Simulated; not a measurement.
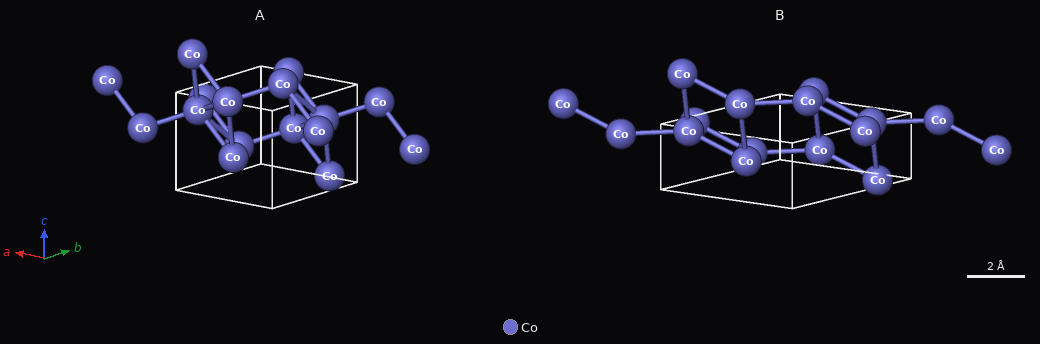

Two geometries of a crystal of Co (built on the alpha-gallium_64 type) (coarse preliminary run), drawn at one scale. One is the start of a relaxation, the other its converged end. A ball-and-stick model of the cell of the calculation, repeated 2 × 2 × 1 with one cell outlined, seen from a free direction.

Method: DFT PBE, scalar-relativistic, plane waves, PAW. (plane-wave cutoff 420 eV; k-point mesh 6 × 6 × 4; occupations gaussian; smearing width 0.1 eV; collinear spin; cell and atoms relaxed; force threshold 0.04 eV/Å; at most 70 steps)

### Which of the two is the end point?

Structure B is the relaxed one. Case: alpha-gallium type (Cmce, No. 64). After 21 accepted moves (24 points after the start) the energy has fallen by 517 meV per atom. Largest force component: 0.72 eV/Å at the start, 0.036 eV/Å at the end. The pressure goes from 29.21 to 0.20 GPa. At 3 points the geometry stayed and the basis and grid were re-selected for the new cell (energy shift of 39.7 meV per atom at most each time). The largest moves relative to the cell, 0.25 Å, are those of Co atoms. Cell: a = b 3.715 → 4.878 Å (+31.3 %), c 3.781 → 2.534 Å (−33.0 %), γ 118.9° → 129.9°. Volume +1.2 %. Near-neighbour distances that change, for instance: Co–Co 3.781 → 2.534 Å, Co–Co 3.120 → 2.422 Å, Co–Co 2.340 → 2.897 Å, Co–Co 2.040 → 2.387 Å. New near contacts form: Co–Co (3.12 → 2.42 Å). Bond angles that change, for instance: Co–Co–Co 113.1° → 63.9°, Co–Co–Co 106.5° → 148.1°, Co–Co–Co 118.2° → 106.1°. The space group (tolerance 0.01 Å) goes from Cmce (No. 64) to Fmmm (No. 69).

Limits of the set-up: the k-point mesh may be coarse for a cell with partly filled bands.

Time and hardware: the PBE cell relaxation behind this (4 atoms in its input) took 11 min of wall time on one thread (processor not recorded). The program was a development build.
